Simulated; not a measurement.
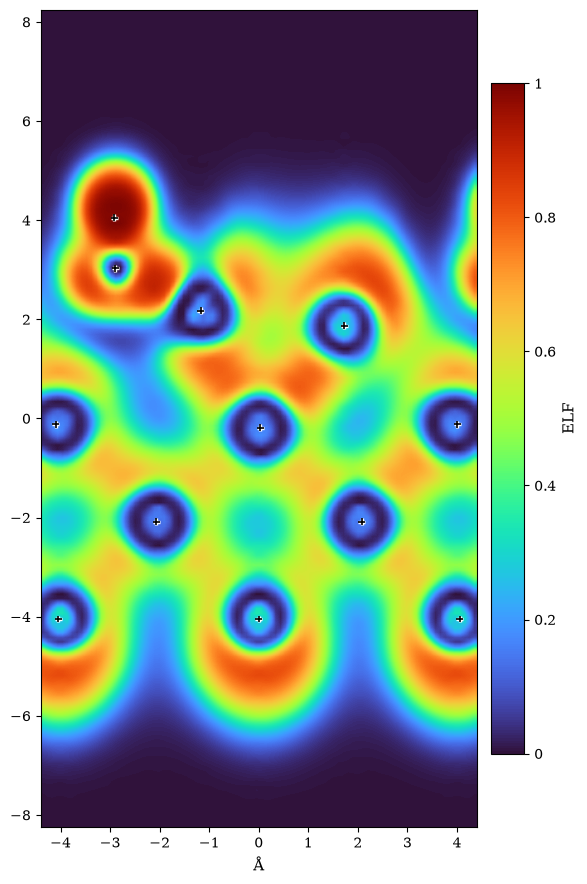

The electron localisation function on a plane through atoms (crosses mark nuclei in the plane).

Level of theory: DFT r2SCAN, scalar-relativistic, plane waves, PAW.

Candidates:
A. Al₁₆HN (slab), a = 5.73 Å, b = 5.73 Å, c = 17.07 Å, α = 90.00°, β = 90.00°, γ = 90.00°. 
B. MgTe₈Mo₄ (slab), a = 7.10 Å, b = 7.10 Å, c = 16.15 Å, α = 90.00°, β = 90.00°, γ = 120.00°. Computed without spin polarisation.

**Which candidate gave the map?**

Candidate A: Al₁₆HN on the (11̄0) plane of the calculation cell, a cut from vacuum to vacuum, which holds Al, N and H. N–H (1.02 Å): the ELF climbs to about 1 towards the hydrogen, as it does in any bond to H: a covalent bond by its length. Al–N (1.93 Å): the ELF peaks at about 0.90 between the atoms.

Cost: of two timed runs behind this (r2SCAN relaxation), the shorter needed 94 s of wall time and the longer 3.1 min, on 2 to 4 threads of AMD EPYC 7R43 (Zen 3) or Intel Xeon 6975P-C (Granite Rapids). Shared hosts; development build.
